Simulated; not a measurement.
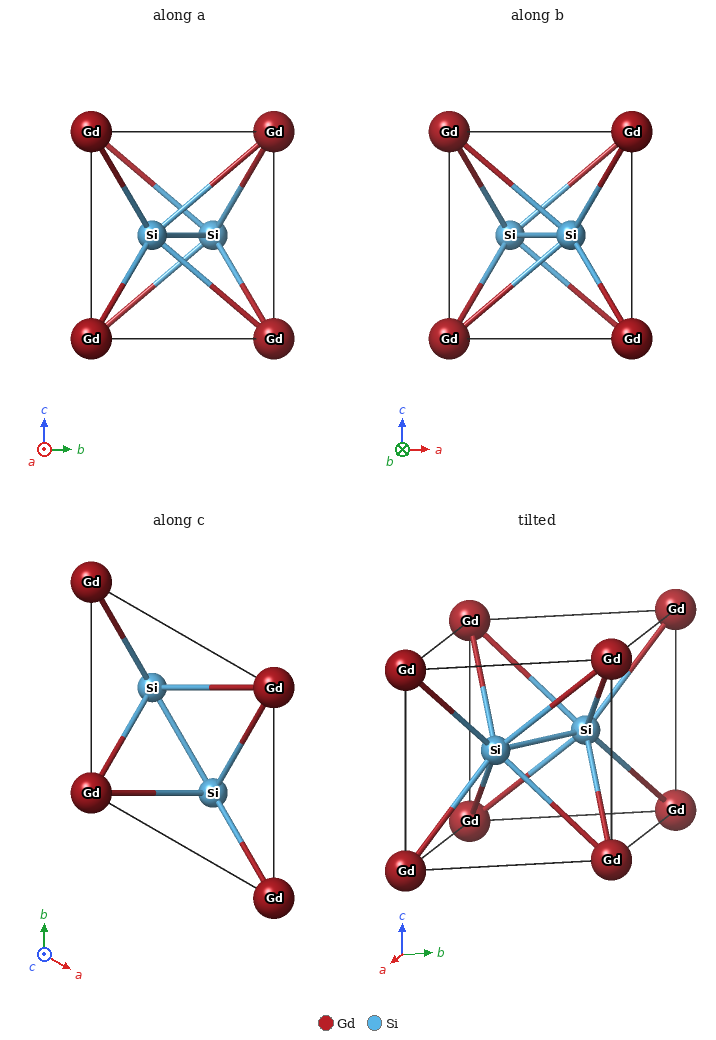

Drawn in the ball-and-stick manner and seen along the a axis, along the b axis, along the c axis and slightly off an axis. The frame is the conventional unit cell; atoms at its boundary are shown with their periodic copies.

Lattice parameters: a = 4.1033 Å, b = 4.1033 Å, c = 4.0331 Å, α = 90.000°, β = 90.000°, γ = 120.000°.

**Write down what is shown as a CIF in P1 with every atom of the cell.**

```cif
data_structure
_symmetry_space_group_name_H-M 'P 1'
_symmetry_Int_Tables_number 1
_cell_length_a 4.1033
_cell_length_b 4.1033
_cell_length_c 4.0331
_cell_angle_alpha 90.000
_cell_angle_beta 90.000
_cell_angle_gamma 120.000
_cell_volume 58.81
loop_
_atom_site_label
_atom_site_type_symbol
_atom_site_fract_x
_atom_site_fract_y
_atom_site_fract_z
_atom_site_occupancy
Gd1 Gd 0.0000 0.0000 0.0000 1
Si1 Si 0.3333 0.6667 0.5000 1
Si2 Si 0.6667 0.3333 0.5000 1
```

The initial geometry was a structure type filled with these elements by a generator (whether the compound takes this form wasn't checked). Earlier steps of the study, as a rule a relaxation of our own, may have changed the cell and positions, so they can lie some per cent off the listed ones. It went into a calculation with the program.

Run time: the PBE+U single point behind this (12 atoms in its input) needed 32 s on 2 threads of Arm Neoverse V2, with a peak memory of 0.79 GiB. The command was `dft run input.yaml --threads 2 --pin off --max-ram 2662MiB --backend cpu --events-out ev --progress --plain --runs-dir out`. The host was shared, so the time is rough. The program was a development build.
